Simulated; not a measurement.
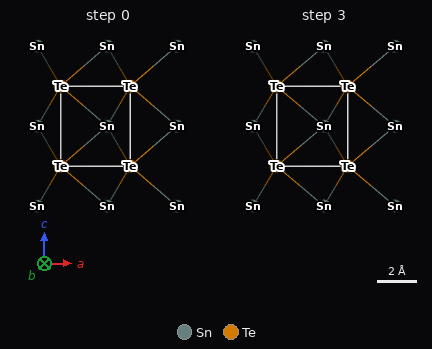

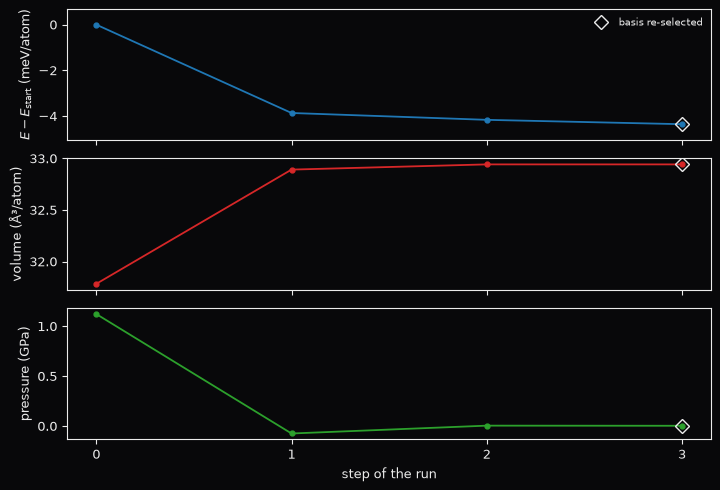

First and last geometry of a relaxation of solid SnTe (a generated structure, set up in P-6m2), with the history of the run. Style: ball-and-stick. Shown: the cell of the calculation, along the b axis.

Level of theory: DFT PBE, scalar-relativistic, plane waves, PAW. Set-up: plane-wave cutoff 420 eV; k-point mesh 18 × 18 × 14; occupations gaussian; smearing width 0.1 eV; no spin polarisation; cell and atoms relaxed; force threshold 0.01 eV/Å; at most 80 steps.

Q: Read the history and describe the run.

A: It converged. Over 2 accepted moves (3 points after the start) the energy falls by 4.4 meV per atom. All forces vanish by symmetry, so only the cell relaxes. The pressure goes from 1.12 to 0.00 GPa. The SCF was repeated once at an unchanged geometry on a basis and grid sized afresh for the cell, which shifted the energy by 0.2 meV per atom at most. The atoms keep their places relative to the cell (all moves are under 0.005 Å). Cell: a = b 4.194 → 4.275 Å (+1.9 %), c 4.173 → 4.163 Å (−0.3 %). Volume +3.6 %. Some distances before and after: Sn–Te 3.196 → 3.229 Å. The space group stays P-6m2 (No. 187).

| step | E − E(0), meV/atom | pressure, GPa | volume, Å³/atom | note |
| --- | --- | --- | --- | --- |
| 0 | 0.00 | 1.12 | 31.784 |  |
| 1 | -3.86 | -0.07 | 32.892 |  |
| 2 | -4.16 | 0.00 | 32.943 |  |
| 3 | -4.35 | 0.00 | 32.943 | same geometry, new basis |

Timing: the PBE cell relaxation behind this (2 atoms in its input) took 3 min on one thread of Arm Neoverse V1, with a peak memory of 0.65 GiB. Command: `dft run input.yaml --threads 1 --pin off --max-ram 2560MiB --backend cpu --events-out ev --progress --plain --runs-dir out`. The host was shared, so the time is rough. The program was a development build.
